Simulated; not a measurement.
A series of calculations on Be32S31

## 1. Relaxation

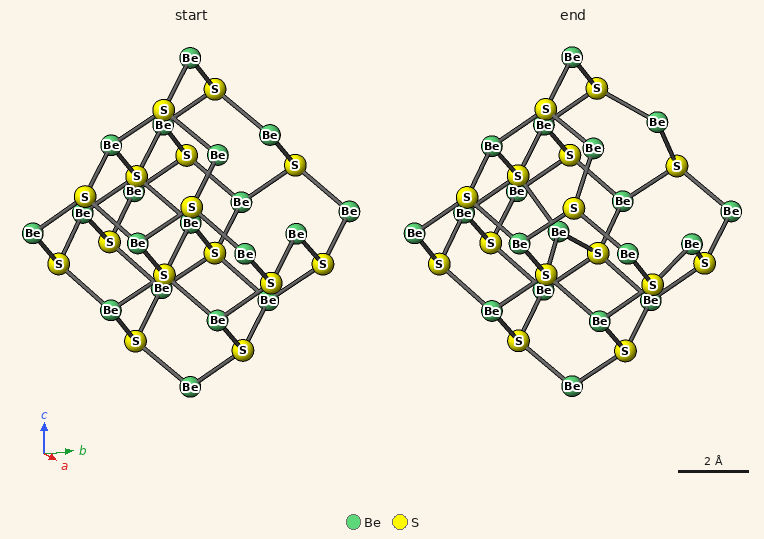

The structure of a defect cell of composition Be₃₂S₃₁ (cell charge +2) before (left) and after (right) a relaxation, at one scale.

The picture is a ball-and-stick view of the atoms within 5.0 Å of the atom that moves most (axes of the cell of the calculation (origin shifted)), seen slightly off an axis.

The calculation used DFT, PBEsol, PAW, plane waves. (plane-wave cutoff 420 eV; k-point mesh 1 × 1 × 1; mesh shifted by (0.25, 0.25, 0.25); no spin polarisation; atoms relaxed in a fixed cell; force threshold 0.03 eV/Å; at most 80 steps)

What changed between the two?

The atom that moves furthest is a Be atom (0.53 Å along [−1 −1 −1]). By element the largest moves are Be 0.53 Å, S 0.07 Å. The cell stays as it was. Some distances before and after: Be–S 2.122 → 2.006 Å, Be–S 2.085 → 2.006 Å, Be–S 2.138 → 2.071 Å, Be–S 2.038 → 2.105 Å. Bond angles that change, for instance: Be–S–Be 109.9° → 94.5°, Be–S–Be 109.1° → 94.5°, S–Be–S 109.3° → 119.3°. The energy falls by 2.696 eV per cell of the calculation in 5 geometry steps. The largest force component goes from 1.5 to 0.0029 eV/Å. The run took 3.1 s on 1 × NVIDIA GB200 with 8 threads of Arm Neoverse-V2, peak memory 1.7 GiB.

Limits of the set-up: the cell is charged, on a uniform background, and energies carry no finite-size correction.

## 2. Relaxation

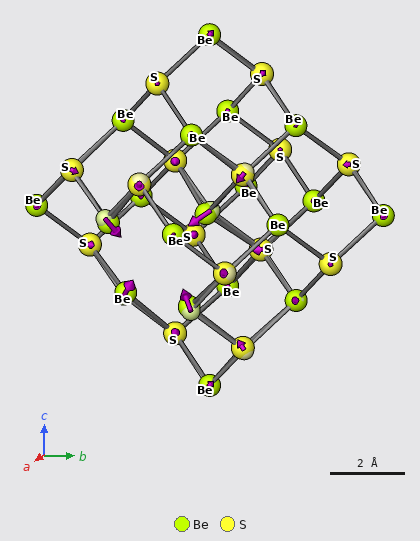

A relaxation of a defect cell of composition Be₃₂S₃₁. The starting structure is drawn faded, the final one solid; purple arrows show the displacements, 5 times their true length.

A ball-and-stick model of the atoms within 5.0 Å of the atom that moves most (axes of the cell of the calculation (origin shifted)), seen slightly off an axis.

These are results of DFT, PBEsol, PAW, plane waves, not measurements. Set-up: plane-wave cutoff 420 eV; k-point mesh 1 × 1 × 1; mesh shifted by (0.25, 0.25, 0.25); no spin polarisation; atoms relaxed in a fixed cell; force threshold 0.03 eV/Å; at most 80 steps.

Describe the change and its energy.

Answer. The largest moves, 0.16 Å, are those of Be atoms. Largest moves by element: Be 0.16 Å, S 0.08 Å. The cell doesn't change. Near-neighbour distances that change, for instance: Be–S 2.057 → 2.115 Å, Be–S 2.038 → 2.095 Å, Be–S 2.075 → 2.119 Å, Be–S 2.138 → 2.095 Å. Bond angles that change, for instance: Be–S–Be 107.6° → 113.0°, S–Be–S 110.3° → 106.3°, Be–S–Be 109.2° → 112.9°. The energy falls by 0.593 eV per cell of the calculation in 3 geometry steps. Largest force component: 0.74 eV/Å at the start, 0.024 eV/Å at the end.

## 3. Defect

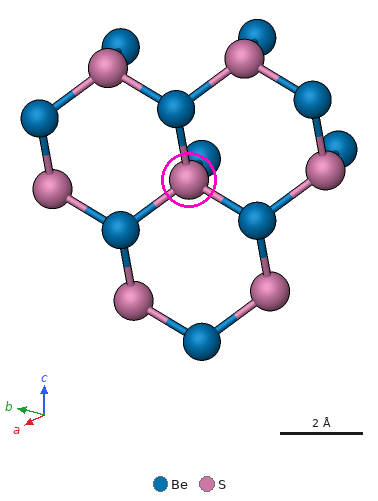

Perfect BeS. Style: ball-and-stick. Shown: the atoms within 4.6 Å of one point, in a slice 4.2 Å thick across the line of sight, from a free direction.

Method: DFT, PBEsol, PAW, plane waves. (plane-wave cutoff 420 eV; k-point mesh 1 × 1 × 1; mesh shifted by (0.25, 0.25, 0.25); no spin polarisation) Fermi-Dirac smearing of 0.01 eV. A uniform background neutralises the charged cell. The axes drawn are those of the host's conventional cell.

A sulfur atom is taken out (a vacancy) at the ringed place, in charge state +2. The supercell has 64 sites, and the atoms are relaxed at the host's cell.

How do the neighbours respond?

Answer. Around the empty S site the host had 4 Be at 2.09 Å; after relaxation the nearest atoms are 4 Be at 2.61 to 2.62 Å. Of the host's atoms, a beryllium atom moves furthest from its site, by 0.53 Å.

The relaxed defect, seen from the same direction:

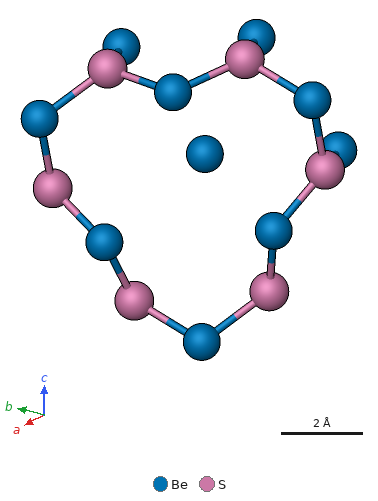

Limits of the set-up: the cell is charged, on a uniform background, and energies carry no finite-size correction.
